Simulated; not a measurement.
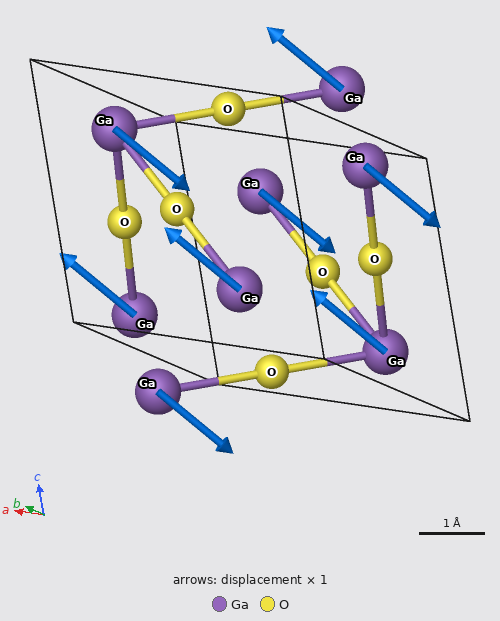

A relaxation of a crystal of Ga2O3 (a generated structure, set up in R-3m) (coarse preliminary run). The starting structure is drawn; blue arrows show the displacements (the part carried along by the change of the cell is left out), at their true length.

Style: ball-and-stick. Shown: the cell of the calculation, from a free direction.

Method: DFT PBE, scalar-relativistic, plane waves, PAW. Set-up: plane-wave cutoff 420 eV; k-point mesh 6 × 6 × 6; occupations gaussian; smearing width 0.1 eV; collinear spin; cell and atoms relaxed; force threshold 0.04 eV/Å; at most 70 steps.

Which element moves most?

Gallium: up to 1.54 Å, against 0.00 Å for oxygen.

What happened in the run?

The largest moves relative to the cell, 1.54 Å, are those of Ga atoms. O stays in place. Cell: a = b = c 4.104 → 5.131 Å (+25.0 %). Volume +95.5 %. Among the contacts that change: Ga–O 1.891 → 1.755 Å. Bond angles that change, for instance: O–Ga–O 80.0° → 119.9°. The space group stays R-3m (No. 166). Over 21 accepted moves (27 points after the start) the energy falls by 1126 meV per atom. The largest force component goes from 0.85 to 0.0014 eV/Å. The pressure goes from 7.25 to 0.07 GPa. The line search rejected the trial step at point 24 of the run, counted from 0. At 5 points the geometry stayed and the basis and grid were re-selected for the new cell (energy shift of 220 meV per atom at most each time). The program noted that the starting moments weren't kept.

Time and hardware: the PBE cell relaxation behind this (5 atoms in its input) took 5 min on one thread of Intel Xeon Platinum 8259CL (Skylake/Cascade Lake), with a peak memory of 0.55 GiB. Command: `dft run input.yaml --threads 1 --pin off --max-ram 2560MiB --backend cpu --events-out ev --progress --plain --runs-dir out`. The host was shared, and the program was a development build.
